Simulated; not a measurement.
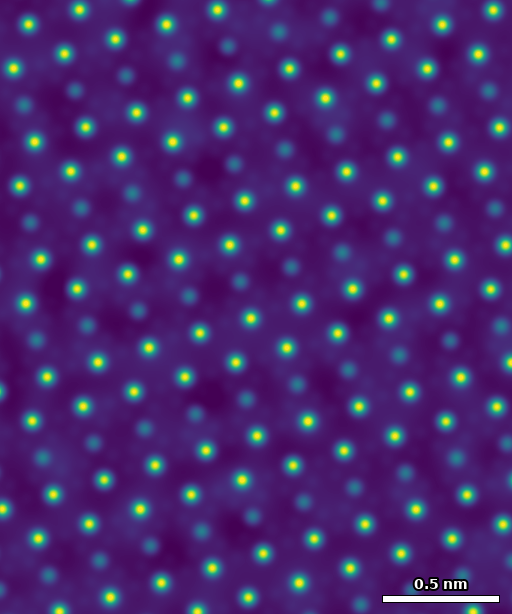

Z-contrast image of BaTiO$_{3}$ (P6_3/mmc, No. 194). Simulation: incoherent imaging, intensity Z^1.8 per atom, probe width 0.53 Å, thin sample. The probe carries 25 % of its weight in a tail 2.5 times as wide. The speckle of an amorphous layer was added. Model: the end point of a relaxation with the program, DFT, PAW plane waves, r2scan; the starting structure was generated, so it need not be a known form of this composition.

```
O Ba Ti
1.0
     5.78741    0.00000    0.00000
    -2.89370    5.01204    0.00000
     0.00000    0.00000    5.05637
O Ba Ti
6 2 2
Direct
  0.15001 0.30002 0.25000
  0.84999 0.15001 0.75000
  0.69998 0.84999 0.25000
  0.84999 0.69998 0.75000
  0.15001 0.84999 0.25000
  0.30002 0.15001 0.75000
  0.33333 0.66667 0.75000
  0.66667 0.33333 0.25000
  0.00000 0.00000 0.00000
  0.00000 0.00000 0.50000
```

Q: Which beam direction gives this image, [201], [102], [101] or [212]? (Directions equivalent by symmetry count as one.)

A: [201]. The projected cells are 2.32 × 5.14 Å, 103° for [201]; 2.51 × 5.01 Å, 90° for [102]; 3.81 × 5.36 Å, 111° for [101]; 2.89 × 3.56 Å, 90° for [212], and the image repeats as the [201] one does.

Cost: the run behind this (10 atoms in its input) needed 93 s of wall time on 2 threads of Arm Neoverse V1. The command was `dft run input.yaml --threads 2 --pin off --max-ram 3584MiB --backend cpu --events-out ev --progress --plain --runs-dir out`. The host was shared with other jobs. The program was a development build.
